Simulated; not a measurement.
**Energy of HfN along an even scaling of the cell**

System: HfN (Pm-3m, 2 atoms in the cell).
Method: Kohn-Sham DFT of a periodic cell, BLYP, built-in PAW, no spin polarisation.

The 7 runs differ only in the geometry, by an even scaling of the cell at fixed fractional positions. The structure was built on a prototype by a generator; it need not be a known phase.

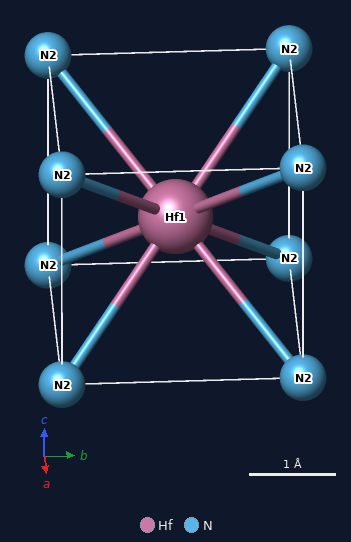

Figure 1. The structure of run 4 (ball-and-stick view of the cell of the calculation, seen at an oblique angle; atoms are numbered from 1 in the order of the input).

### Input of run 4
```yaml
crystal:
  lattice:
    - [2.82503, 0.0, 0.0]
    - [0.0, 2.82503, 0.0]
    - [0.0, 0.0, 2.82503]
  atoms:
    - { symbol: Hf, position: [0.5, 0.5, 0.5] }
    - { symbol: "N", position: [0.0, 0.0, 0.0] }
hamiltonian:
  xc: blyp
  pseudopotentials: { kind: paw }
kpoints:
  mp_grid: { grid: [9, 9, 9] }
scf:
  occupations: { method: fermi_dirac, width: 0.05 }
output:
  forces: true
  stress: true
  eigenvalues: true
```

Command:
```bash
dft run input.yaml --threads 2 --pin off --max-ram 5632MiB --backend cpu --events-out ev --progress --plain --runs-dir out
```

Run 6 differs from it as follows:
```diff
-    - [2.82503, 0.0, 0.0]
-    - [0.0, 2.82503, 0.0]
-    - [0.0, 0.0, 2.82503]
+    - [2.8622057106, 0.0, 0.0]
+    - [0.0, 2.8622057106, 0.0]
+    - [0.0, 0.0, 2.8622057106]
```

### Results, with one run withheld

```csv
run,volume per atom (Å³),"free energy per atom, from the lowest run given (meV)",pressure (GPa)
1,10.597,82.42,26.77
2,10.822,49.46,20.18
3,11.048,25.34,14.25
4,11.273,9.08,8.89
5,11.498,0.00,4.06
6,11.724,?,?
7,11.949,0.69,−4.24
```

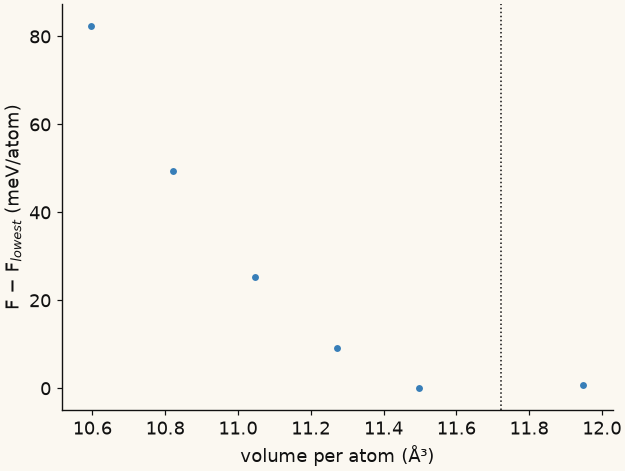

Figure 2. Free energy per atom of the runs given; the dotted line marks run 6.

Fit the runs given and predict run 6.

A cubic polynomial in V^(−2/3) (the Birch–Murnaghan form), fitted to the 6 runs given, misses them by at most 0.05 meV per atom. With x = V^(−2/3) − 0.19996 Å⁻², it reads F = 14.618 + 5743.1 x + 4.803e+05 x² + 2.2538e+05 x³ (meV per atom). At run 6 it gives −2.58 meV per atom, and the run itself gives −2.53. The slope of the fit gives a pressure −dF/dV of −0.32 GPa there, and the run prints −0.30 GPa. The fit has its minimum at 11.707 Å³ per atom, where V d²F/dV² gives 218 GPa: the bulk modulus at this level, since symmetry fixes the shape and the positions.

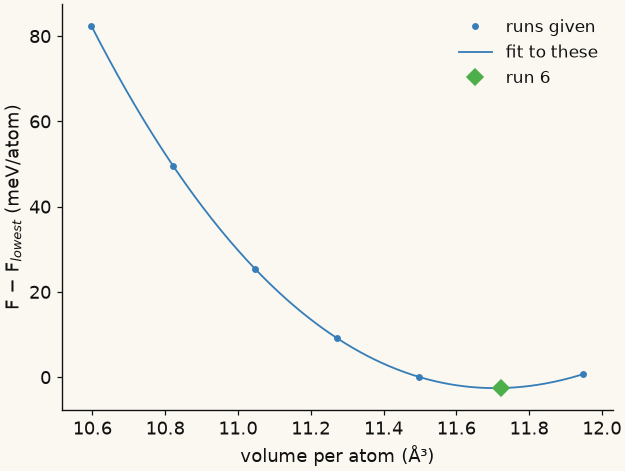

Figure 3. The fit and the withheld run.

### Output, shortened to warnings, some set-up lines, iterations and results (run 6)
```
Basis set: ecut = 420 eV, 461 PW (Γ), exchange–correlation on 40×40×40 points (8 copies of the dense FFT grid, shifted against one another)
Symmetry: 48 space group operations
k-points: 35 of 729
Initial density: superposition of atomic densities (neutral atoms: chi_scale 0, normalization atom), corrected by the library's trained network
[...]
SCF iter   1: F=—  HF=-16131.776849 eV  |F-HF|=—  |Δ(HF+E_count)|=         —  Δρ=3.63e-2  dr2=3.51e-1  ethr=1.77e-3  ⟨swp⟩=4.9  Hψ=2761  notcnv=0
SCF iter   2: F=—  HF=-16131.707734 eV  |F-HF|=—  |Δ(HF+E_count)|=   6.91e-2  Δρ=9.58e-3  dr2=2.96e-2  ethr=1.13e-3  ⟨swp⟩=2.0  Hψ=1124  notcnv=0  defer=7
SCF iter   3: F=—  HF=-16131.702035 eV  |F-HF|=—  |Δ(HF+E_count)|=   5.70e-3  Δρ=1.35e-3  dr2=2.97e-4  ethr=9.55e-5  ⟨swp⟩=2.0  Hψ=1031  notcnv=0  defer=7
SCF iter   4: F=—  HF=-16131.702000 eV  |F-HF|=—  |Δ(HF+E_count)|=   3.49e-5  Δρ=8.38e-4  dr2=7.94e-5  ethr=9.57e-7  ⟨swp⟩=2.0  Hψ=1245  notcnv=0  defer=7
SCF iter   5: F=—  HF=-16131.701939 eV  |F-HF|=—  |Δ(HF+E_count)|=   6.14e-5  Δρ=1.47e-4  dr2=2.99e-6  ethr=2.56e-7  ⟨swp⟩=2.0  Hψ=1188  notcnv=0  defer=7
SCF iter   6: F=—  HF=-16131.701960 eV  |F-HF|=—  |Δ(HF+E_count)|=   2.11e-5  Δρ=3.27e-5  dr2=2.72e-7  ethr=9.64e-9  ⟨swp⟩=2.0  Hψ=1105  notcnv=0  defer=7
SCF iter   7: F=-16131.701960 eV  HF=-16131.701960 eV  |F-HF|=1.64e-10  |Δ(HF+E_count)|=   1.26e-7  Δρ=2.45e-6  dr2=9.72e-10  ethr=3.23e-10  ⟨swp⟩=5.9  Hψ=2923  notcnv=0
SCF 1 converged in 7 iterations: F = -16131.701960 eV  dr2 = 9.72e-10
SCF converged after 7 iterations
Free energy (F): -16131.701960 eV
Harris-Foulkes:  -16131.701960 eV  (|F-HF|=1.64e-10)
Internal energy: -16131.690502 eV  (E = F + TS)
E sigma→0 (E₀):  -16131.696231 eV
Entropy (-TS):   -0.011458 eV (-5.729 meV/atom)
Fermi energy:    22.747363 eV
--- Per-component energies (eV) ---
  E_band       = 175.749834
  E_kinetic    = 555.844177
  E_local      = -4787.214005  (includes V_loc(G=0)·N_el)
  E_nonlocal   = -1199.616141
  E_hartree    = 2267.965786
  E_xc         = -357.503723
  E_vxc        = -337.925809  (∫ρ·V_xc dr)
  E_paw        = -7083.610776  (= ΣΔE_a)
  E_vpaw       = 1408.727857  (= ΣTr[D̂ρ^β])
  E_aug_tail   = 0.000092  (compensation charges beyond the density's cutoff)
  E_ewald      = -5527.639888
  E_core_change = 0.083976  (= ΣΔE_core)
  E_smearing   = -0.011458  (= −TS)
  E_closure    = -0.000000  (closes the sum)
  Σ components = -16131.701960   (vs F -16131.701960, Δ=0.00e0)
--- Forces (eV/Å), atoms counted from 1 ---
  atom   1  Hf     0.00000000    -0.00000000     0.00000000
  atom   2  N     -0.00000000    -0.00000000     0.00000000
  max |Σ_I F_I| component: 4.47e-30 eV/Å
--- Stress (GPa, compression-positive) ---
       -0.301549      -0.000000       0.000000
       -0.000000      -0.301549       0.000000
        0.000000       0.000000      -0.301549
  P = ⅓ Tr σ = -0.3015 GPa (-3.015 kbar)
```

Notes: Points of doubt noted for this run: forces on files of another functional. Spin–orbit coupling is left out, which matters for Hf. The cell holds an odd number of electrons but the run has no spin polarisation.

Cost: 7 timed runs behind this (BLYP single point; inputs of 2 atoms) needed 0.88 to 1.2 s of wall time each (median 1 s), on 2 threads of Intel Xeon at 2.7 GHz. The hosts were shared, so the times are rough. The program was a development build.
